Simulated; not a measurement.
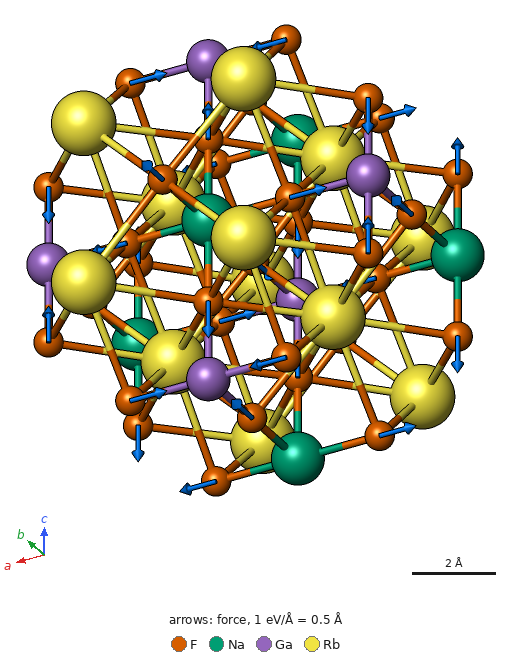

Starting geometry of a crystal of Rb2NaGaF6 (a generated structure, set up in Fm-3m) with the computed forces as blue arrows. The picture is a ball-and-stick view of the atoms within 5.8 Å of the atom that moves most (axes of the conventional cell (4 times the calculation's cell)), seen from a free direction. Lengths and directions refer to the drawn axes.

The start is a swapped structure.

All numbers below come from DFT, PAW plane waves, PBE.

Input
```yaml
crystal:
  lattice:
    - [0.0, 4.419026, 4.419026]
    - [4.419026, 0.0, 4.419026]
    - [4.419026, 4.419026, 0.0]
  atoms:
    - { symbol: F, position: [0.756, 0.244, 0.244] }
    - { symbol: F, position: [0.244, 0.756, 0.244] }
    - { symbol: F, position: [0.244, 0.756, 0.756] }
    - { symbol: F, position: [0.756, 0.244, 0.756] }
    - { symbol: F, position: [0.244, 0.244, 0.756] }
    - { symbol: F, position: [0.756, 0.756, 0.244] }
    - { symbol: Na, position: [0.5, 0.5, 0.5] }
    - { symbol: Ga, position: [0.0, 0.0, 0.0] }
    - { symbol: Rb, position: [0.25, 0.25, 0.25] }
    - { symbol: Rb, position: [0.75, 0.75, 0.75] }
  symmetry: { tolerance: 0.0003 }
kpoints:
  mp_grid: { grid: [5, 5, 5], shift: [0, 0, 0] }
magnetization:
  spin_polarized: false
scf:
  occupations: { method: fermi_dirac }
  lower_state_search: "off"
hamiltonian:
  pseudopotentials: { kind: paw }
  xc: pbe
basis:
  ecutwfc: 420
  fft_grid_basis: typed
relax:
  max_steps: 80
  cell: { p_target: 5.0 }
  f_tol: 0.03
output:
  forces: true
  stress: true
  eigenvalues: true
  bader: true
  populations: true
  elf: true
  write_potential: true
  volumetric_format: npy
  dos:
    e_range: [-12, 8]
    de: 0.05
    projected: { site_lists: { F: [F], Ga: [Ga], Na: [Na], Rb: [Rb] } }
checkpoint:
  read: saved_state
```

Run as
```bash
dft run input.yaml --threads 2 --pin off --max-ram 3584MiB --backend cpu --events-out ev --progress --plain --runs-dir out
```

### What follows when this structure is relaxed?

It isn't relaxed: the largest force vector, on F atoms, is 2.06 eV/Å. The atoms end up moving mostly along the starting forces (cosine between the two patterns 1.00). The energy falls by 1.354 eV per cell of the calculation in 6 accepted moves (9 points after the start). With the target pressure of 5 GPa, the enthalpy E + pV changes by −2.284 eV per cell of the calculation. The largest force component goes from 2.1 to 0.00018 eV/Å. The pressure goes from −7.18 to 4.99 GPa. At 3 points the geometry stayed and the basis and grid were re-selected for the new cell (energy shift of 28.2 meV per cell of the calculation at most each time). The largest moves relative to the cell, 0.11 Å, are those of F1, F2, F3, F4, F5 and F6. F2 goes along −b. Rb and Ga and Na stay in place. The drawn cell changes as follows: a = b = c 8.838 → 8.297 Å (−6.1 %); the volume changes by −17.3 %. Some distances before and after: F1–Ga8 2.156 → 1.914 Å, Na7–Rb10 3.827 → 3.593 Å, F1–Rb10 3.125 → 2.938 Å, F1–Na7 2.263 → 2.235 Å. Bond angles that change, for instance: Rb9–F5–Rb9 178.1° → 173.7°, Ga8–F5–Rb9 91.0° → 93.1°, Na7–F5–Rb9 89.0° → 86.9°. The space group stays Fm-3m (No. 225). The run took about 120 core-seconds on a shared host.
